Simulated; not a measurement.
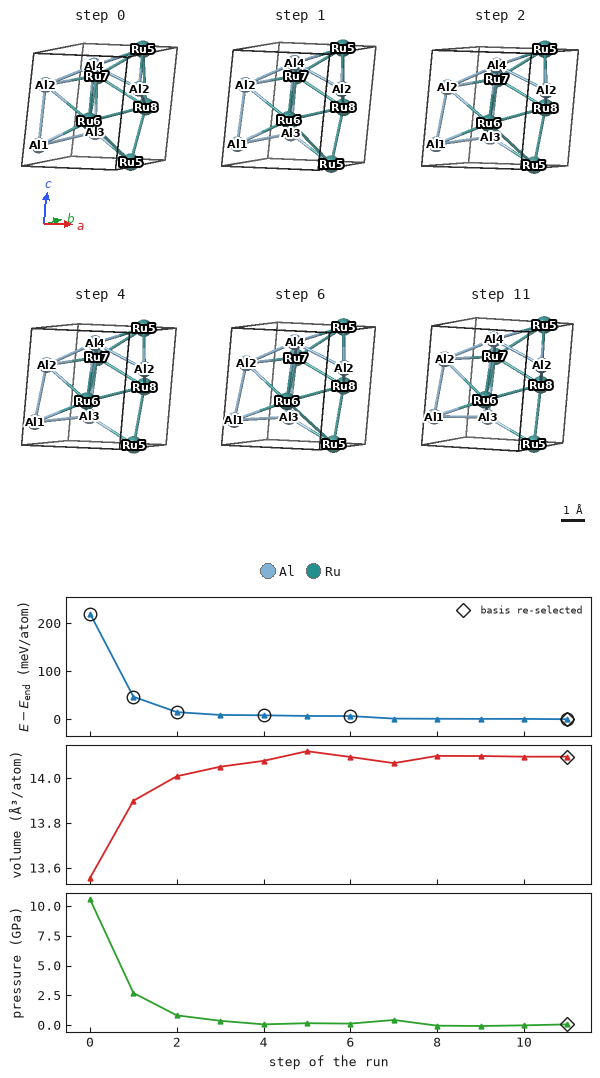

Frames of a relaxation of an amorphous cell of composition AlRu (coarse preliminary run), marked on the history of the run. Style: ball-and-stick. Shown: the cell of the calculation, from a free direction.

Case: atoms packed at random at 1.00 times the crystal's volume.

Level of theory: DFT PBE, scalar-relativistic, plane waves, PAW.

The input:
```yaml
crystal:
  lattice:
    - [4.705116, 0.121332, 0.29274]
    - [0.121332, 4.506791, 0.075227]
    - [0.29274, 0.075227, 5.13676]
  atoms:
    - { symbol: Al, position: [0.0182370914, 0.2715063381, 0.1596596589] }
    - { symbol: Al, position: [0.000374343, 0.3099912645, 0.6926064916] }
    - { symbol: Al, position: [0.2987309136, 0.8570210064, 0.2368842187] }
    - { symbol: Al, position: [0.5149736913, 0.2654874046, 0.8856892633] }
    - { symbol: Ru, position: [0.7706534053, 0.7419734543, 0.9969574396] }
    - { symbol: Ru, position: [0.4864226412, 0.3461387914, 0.3845048837] }
    - { symbol: Ru, position: [0.2895491473, 0.791784284, 0.7427629088] }
    - { symbol: Ru, position: [0.8170179117, 0.8391229243, 0.4821434819] }
  symmetry: { detect: false }
basis:
  ecutwfc: 420
kpoints:
  mp_grid: { grid: [3, 3, 3], shift: [0.0, 0.0, 0.0] }
hamiltonian:
  xc: pbe
scf:
  occupations: { method: gaussian, width: 0.1 }
  lower_state_search: "off"
output:
  forces: true
  stress: true
  eigenvalues: true
relax:
  adjacent_minimum: "off"
  f_tol: 0.04
  max_steps: 70
  cell: { stress_tol: 0.3 }
```

Command:
```bash
dft run input.yaml --threads 2 --pin off --max-ram 5120MiB --backend cpu --events-out ev --progress --plain --runs-dir out
```

Describe the path.

Answer. Over 10 accepted moves (11 points after the start) the energy falls by 220 meV per atom. The largest force component goes from 2.4 to 0.033 eV/Å. The pressure goes from 10.57 to 0.06 GPa. At 1 point the geometry stayed and the basis and grid were re-selected for the new cell (energy shift of 0.7 meV per atom at most each time). The atom that moves furthest relative to the cell is Al1 (0.41 Å along [−2 1 2]). By element the largest moves are Al 0.41 Å, Ru 0.28 Å. Cell: a 4.716 → 4.938 Å (+4.7 %), b 4.509 → 4.224 Å (−6.3 %), c 5.146 → 5.428 Å (+5.5 %), α 88.1° → 90.0°, β 83.2° → 85.0°, γ 86.9° → 90.0°. Volume +4.0 %. Some distances before and after: Al1–Al4 2.585 → 3.091 Å, Al3–Al4 3.317 → 2.835 Å, Al1–Ru8 3.138 → 2.662 Å, Al1–Al3 3.073 → 2.657 Å. Energy changes below include the shifts from bases selected anew. From step 0 to 1: Al3 moves most (0.15 Å), volume +2.5 %, energy −173 meV per atom. From step 1 to 2: Ru atoms move most (0.12 Å), volume +0.8 %, energy −32.0 meV per atom. From step 2 to 4: Ru7 moves most (0.07 Å), volume +0.5 %, energy −6.7 meV per atom. From step 4 to 6: Al1 moves most (0.08 Å), volume +0.1 %, energy −1.6 meV per atom. From step 6 to 11: Ru5 moves most (0.17 Å), energy −6.6 meV per atom.

Limits of the set-up: the k-point mesh may be coarse for a cell with partly filled bands; the periodic images lie only 4.5 Å apart, so the values are limited by the cell's size.

Run time: the PBE cell relaxation behind this (8 atoms in its input) took 80 s of wall time on 2 threads of Intel Xeon at 2.5 GHz (Skylake/Cascade Lake), with a peak memory of 0.41 GiB. The host was shared with other jobs. The program was a development build.
